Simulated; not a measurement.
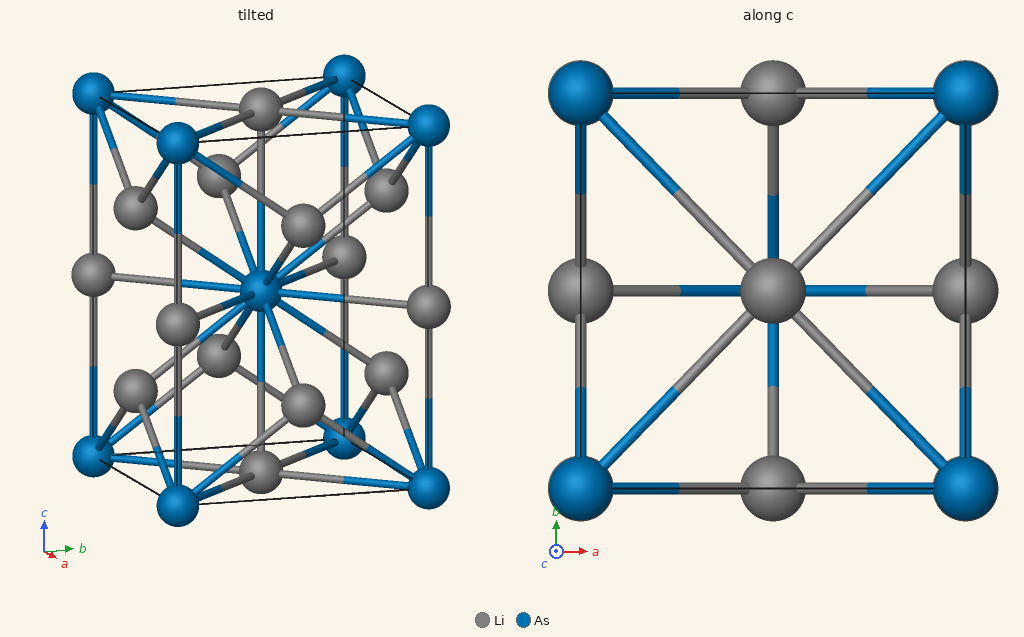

Crystal structure, ball-and-stick style, seen slightly off an axis and along the c axis. The wireframe shows the conventional unit cell.

Li3As, space group Immm (No. 71), a = 4.260 Å, b = 4.378 Å, c = 6.108 Å, α = 90.00°, β = 90.00°, γ = 90.00°. The cell started as a structure type filled with these elements by a generator (whether the compound takes this form wasn't checked). The cell was then strained or its atoms displaced on purpose. An electronic-structure calculation with the program was run on it.

This one geometry was computed with an electronic-structure code (DFT, plane waves, PAW) at three levels of theory: HSE06, PBE and r2SCAN. It was relaxed with r2SCAN and then strained.

**How does the band gap change with the level of theory?**

PBE: a gap of 1.11 eV, indirect; r2SCAN: a gap of 1.56 eV, indirect; HSE06: a gap of 1.71 eV, indirect.

**Collect the results in a table.**

| level | cutoff (eV) | k-mesh of the run's cell | gap (eV) | pressure (GPa) |
| --- | --- | --- | --- | --- |
| HSE06 | 420 | 6×6×6 | 1.71 | -0.3 |
| PBE | 420 | 8×8×8 | 1.11 | 0.5 |
| r2SCAN | 500 | 8×8×8 | 1.56 | 0.1 |

Gaps are taken on the k-mesh, the band path or extra points of each run.

Wall time of the runs with 4 atoms in the input: PBE single point, 1.8 s; r2SCAN single point, 5 s; HSE06 single point, 70 s. They ran on 4 threads (processor not recorded). Launch command: `dft run input.yaml --threads 4 --pin off --max-ram 3686MiB --backend cpu --events-out ev --progress --plain --runs-dir out`. Each time covers all that its run computed. The program was a development build.
